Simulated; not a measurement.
# Calculations on Na₁₆H

## 1. Relaxation

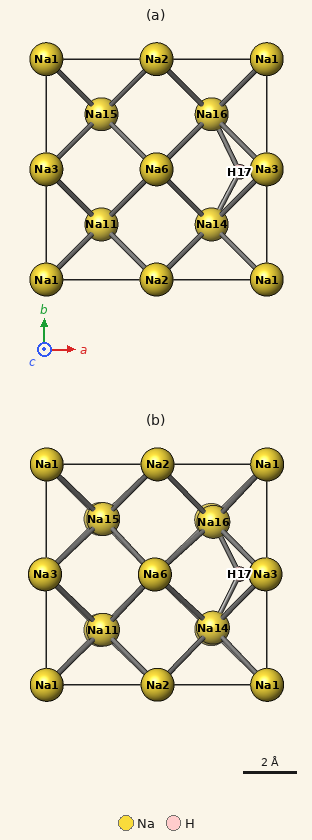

The structure of a defect cell of composition Na₁₆H before (top) and after (bottom) a relaxation, at one scale.

Style: ball-and-stick. Shown: the cell of the calculation, along the c axis.

It is an interstitial H in bcc Na. The run prepares the start of a later molecular dynamics calculation, from a guessed geometry.

Level of theory: DFT PBE, scalar-relativistic, plane waves, PAW.

Input file:
```yaml
crystal:
  lattice:
    - [8.46, 0.0, 0.0]
    - [0.0, 8.46, 0.0]
    - [0.0, 0.0, 8.46]
  atoms:
    - { symbol: Na, position: [0.0, 0.0, 0.0] }
    - { symbol: Na, position: [0.5, 0.0, 0.0] }
    - { symbol: Na, position: [0.0, 0.5, 0.0] }
    - { symbol: Na, position: [0.0, 0.0, 0.5] }
    - { symbol: Na, position: [0.25, 0.25, 0.25] }
    - { symbol: Na, position: [0.5, 0.5, 0.0] }
    - { symbol: Na, position: [0.5, 0.0, 0.5] }
    - { symbol: Na, position: [0.75, 0.25, 0.25] }
    - { symbol: Na, position: [0.0, 0.5, 0.5] }
    - { symbol: Na, position: [0.25, 0.75, 0.25] }
    - { symbol: Na, position: [0.25, 0.25, 0.75] }
    - { symbol: Na, position: [0.5, 0.5, 0.5] }
    - { symbol: Na, position: [0.75, 0.75, 0.25] }
    - { symbol: Na, position: [0.75, 0.25, 0.75] }
    - { symbol: Na, position: [0.25, 0.75, 0.75] }
    - { symbol: Na, position: [0.75, 0.75, 0.75] }
    - { symbol: H, position: [0.876122, 0.4890975, 0.7569237] }
basis:
  ecutwfc: 420.0
kpoints:
  mp_grid: { grid: [2, 2, 2] }
hamiltonian:
  xc: pbe
scf:
  occupations: { method: fermi_dirac, width: 0.05 }
  lower_state_search: "off"
relax:
  f_tol: 0.08
  max_steps: 25
  adjacent_minimum: "off"
```

Run as
```bash
dft run input.yaml --threads 2 --pin off --max-ram 5120MiB --backend cpu --events-out ev --progress --plain --runs-dir out
```

What changed between the two?

Answer. H17 moves most: 0.12 Å along [0 3 −2]. Largest moves by element: H 0.12 Å, Na 0.12 Å. The cell doesn't change. Among the contacts that change: Na16–H17 2.452 → 2.241 Å, Na9–Na16 3.663 → 3.481 Å, Na9–H17 2.415 → 2.246 Å, Na3–Na16 3.663 → 3.500 Å. Among the angles between lasting bonds that change: Na3–H17–Na14 105.6° → 100.8°, Na9–H17–Na16 97.6° → 101.8°. After 2 geometry steps the energy has fallen by 29.9 meV per cell of the calculation. The largest force component goes from 0.12 to 0.045 eV/Å. The run took 19 s on 2 threads of AMD EPYC 7B13 (Zen 3), with other jobs on the host, peak memory 1 GiB.

Limits of the set-up: the k-point mesh may be coarse for a cell with partly filled bands; the periodic images lie only 8.5 Å apart, so the values are limited by the cell's size.

## 2. Dynamics

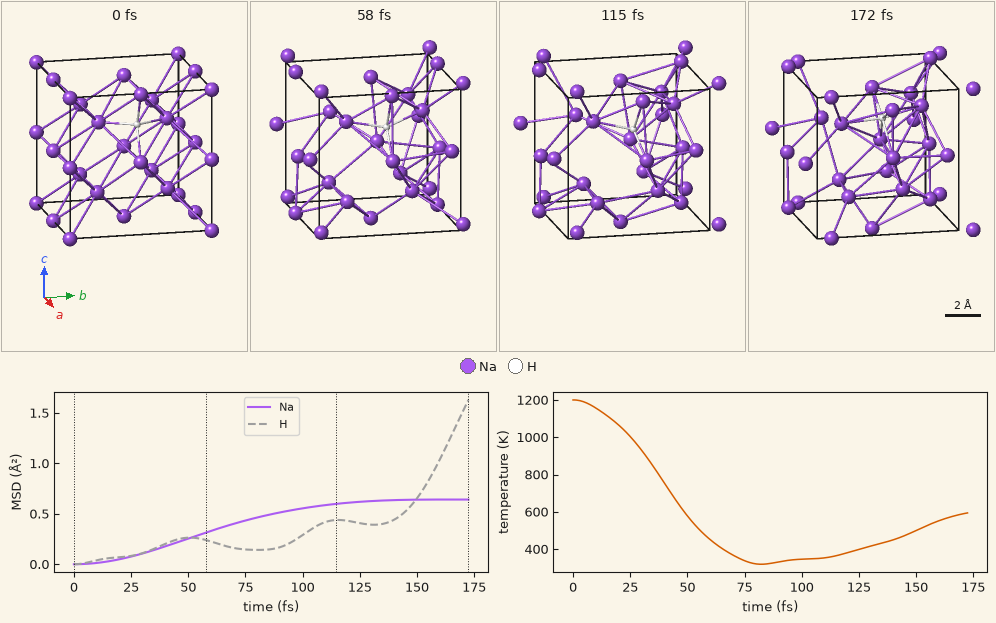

A Born-Oppenheimer molecular dynamics run of Na with an interstitial H (17 atoms in the cell), 172 fs long. Frames and the history of the run. Style: ball-and-stick. Shown: the simulation cell, slightly off an axis. Bonds to atoms that aren't drawn are left out.

All numbers below come from an electronic-structure code, DFT PBE, scalar-relativistic, plane waves, PAW. Settings: plane-wave cutoff 420 eV; k-point mesh 2 × 2 × 2; Fermi-Dirac smearing 0.05 eV; constant energy (NVE); velocities drawn for 1200 K; time step 0.75 fs.

> What do the frames and curves show?

Over the second half the temperature averages 432 K (spread ±86 K). The first frame carries almost no forces, so kinetic energy first flows into potential energy: the temperature drops from 1200 to 319 K within 82 fs, and without a thermostat its mean stays below the start. The potential energy still changes at the end, so equilibrium isn't shown. The potential energy in the second half lies on average 93.4 meV per atom above the first frame. In the second half of the run the atoms are, in the root-mean-square, this far from where they began (common drift taken out): Na 0.78 Å, H 0.76 Å. Against the typical shortest distance between atoms in the first frame, about 3.6 Å these are large excursions, but over 172 fs one can't yet tell strong vibration from the start of diffusion. The total energy stays between 0 and 0.0082 meV per atom of its start. A straight-line fit has a slope that amounts to +0.0022 meV per atom over 172 fs (under 0.1 % of the mean kinetic energy), its mean offset in the second half is under 0.1 %, and the ripple about the line is under 0.1 % of the kinetic energy's fluctuation. With a drift under 2 % and a ripple under 7 %, the integration is accurate.

Limits of the set-up: the k-point mesh may be coarse for a cell with partly filled bands; the periodic images lie only 8.5 Å apart, so the values are limited by the cell's size.

## 3. Dynamics

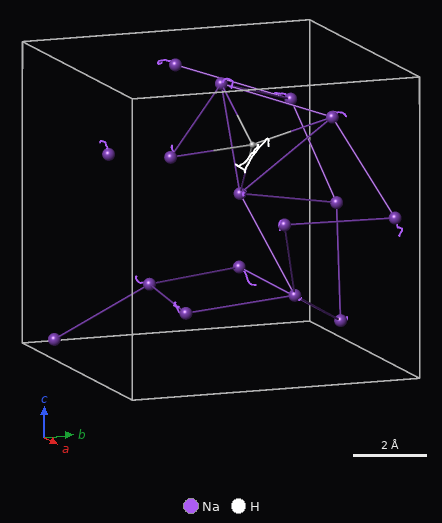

First-principles dynamics of Na with an interstitial H (17 atoms in the cell), 100 fs long. It starts from the last geometry of an earlier run, with fresh velocities. Lines trace each atom's path, in the colour of its element; spheres stand at the starting positions. Seen slightly off an axis in the simulation cell.

All numbers below come from an electronic-structure code, DFT PBE, scalar-relativistic, plane waves, PAW. Set-up: plane-wave cutoff 150 eV; k-point mesh 2 × 2 × 2; Fermi-Dirac smearing 0.05 eV; Langevin thermostat (NVT); set temperature 840 K; time step 0.5 fs; friction 0.05 per fs.

> How do the atoms move?

In the second half of the run the atoms are, in the root-mean-square, this far from where they began (common drift taken out): H 0.61 Å, Na 0.41 Å. The run lasts only 100 fs, too short to tell vibration from diffusion. The plane-wave cutoff is below what these potentials need, so energies and forces are off.

Limits of the set-up: the k-point mesh may be coarse for a cell with partly filled bands; the cutoff lies below the recommended one; the periodic images lie only 8.5 Å apart, so the values are limited by the cell's size.
